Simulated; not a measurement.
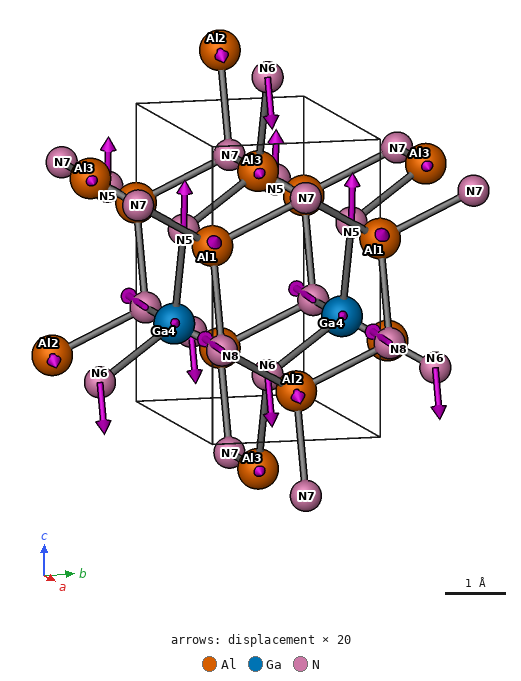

A relaxation of crystalline Al3GaN4 (a generated structure, set up in Pm). The starting structure is drawn; purple arrows show the displacements (the part carried along by the change of the cell is left out), magnified 20 times.

A ball-and-stick model of the cell of the calculation, seen slightly off an axis.

The calculation used DFT, PBE, plane waves, PAW. (plane-wave cutoff 420 eV; k-point mesh 6 × 8 × 4; occupations fermi dirac; smearing width 0.02 eV; no spin polarisation; cell and atoms relaxed; force threshold 0.005 eV/Å)

Q: Which element moves most?

A: Nitrogen: up to 0.065 Å, against 0.018 Å for aluminium.

Q: Describe the change and its energy.

A: Over 7 accepted moves (9 points after the start) the energy falls by 309 meV per atom. Largest force component: 1.9 eV/Å at the start, 0.00038 eV/Å at the end. Pressure: 56.52 GPa at the start and 0.02 GPa at the end. The SCF was repeated twice at an unchanged geometry on a basis and grid sized afresh for the cell, which shifted the energy by 15.7 meV per atom at most. The atom that moves furthest relative to the cell is N8 (0.065 Å along −a). Largest moves by element: N 0.065 Å, Al 0.018 Å, Ga 0.008 Å. The volume changes by +22.0 %, with a 4.795 → 5.083 Å (+6.0 %), b 2.937 → 3.151 Å (+7.3 %), c 5.086 → 5.455 Å (+7.3 %). Among the contacts that change: Ga4–N8 1.798 → 1.979 Å, Ga4–N5 1.798 → 1.965 Å, Ga4–N6 1.798 → 1.951 Å, Al1–N5 1.798 → 1.918 Å. Bond angles that change, for instance: Al1–N8–Ga4 109.5° → 106.8°, Al3–N5–Al3 109.5° → 111.8°, N5–Al3–N5 109.5° → 111.8°. The space group stays Pm (No. 6). The run took 31 s on 4 threads of Arm Neoverse V2, on a shared host, peak memory 0.45 GiB.
